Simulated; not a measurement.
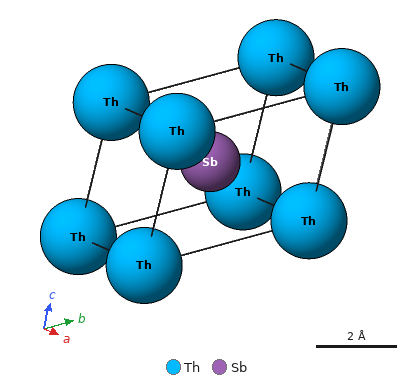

An orthographic spheres-only view of the structure, slightly off an axis. The simulation cell is drawn as a box.

```xyz
2
Lattice="0.0000 3.0982 3.0982 3.0982 0.0000 3.0982 3.0982 3.0982 0.0000" Properties=species:S:1:pos:R:3 pbc="T T T"
Th    0.0000    0.0000    0.0000
Sb    3.0982    3.0982    3.0982
```

Results below were computed with DFT, PAW plane waves, r2SCAN; the settings were plane waves up to 500 eV, k-points on a 9×9×9 grid, Fermi-Dirac smearing of 0.011 eV, no spin polarisation.

> What net charge does each kind of atom have (Bader)?

Th +1.67 e; Sb -1.67 e.

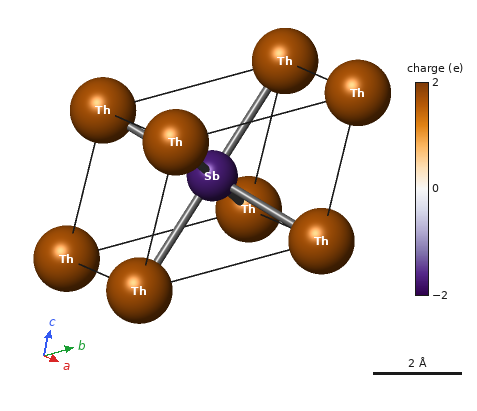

The atoms coloured by those charges.

Note that this is a generated cell, made by putting these elements into a known structure type (the compound may or may not exist in this form), and that it hasn't been relaxed. An electronic-structure calculation with the program was run on it.

At this level of theory the cell isn't at rest (compressed, at 9 GPa), so its distances can differ from those at equilibrium, the more so the softer the solid.

Timing: the run behind this (2 atoms in its input) took 15 s (wall time) on one thread (processor not recorded). The program was a development build.
